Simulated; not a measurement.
System: La2O3, space group P-3m1 (No. 164), 5 atoms in the cell, A-type La2O3 type.

Space group P-3m1 (No. 164). a = 3.935 Å, b = 3.935 Å, c = 6.126 Å, α = 90.00°, β = 90.00°, γ = 120.00°
```
atom  site  symmetry       x       y       z
  La    2d       3m.  0.3333  0.6667  0.2462
   O    1a      -3m.  0.0000  0.0000  0.0000
   O    2d       3m.  0.3333  0.6667  0.6461
```

Level of theory: DFT, LDA, plane waves, PAW, no spin polarisation, 12×12×4 k mesh, 420 eV cutoff.

Predict the main features of the density of states.

There is a gap; over the k points computed it is 3.73 eV (indirect; the smallest direct gap is 3.83 eV). The upper group of valence states starts about 3.0 eV under the valence-band top, with a gap beneath it; it holds about 18 electrons a cell.

The cell is at −7 GPa in this functional.

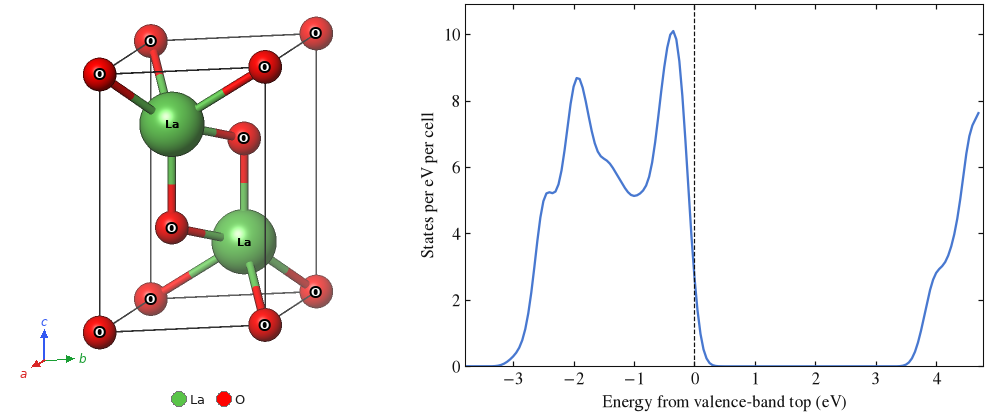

Density of states, beside the structure. Energies are counted from the top of the valence band. The curve is built from the levels of the k mesh with Gaussians 0.3 eV wide, which also blur the band edges.

Cost: the LDA single point behind this (5 atoms in its input) took 3.7 s on 2 threads of AMD EPYC 7R13 (Zen 3), with a peak memory of 0.44 GiB. Launch command: `dft run input.yaml --threads 2 --pin off --max-ram 20275MiB --backend cpu --events-out ev --progress --plain --runs-dir out`. The host was shared with other jobs. The program was a development build.
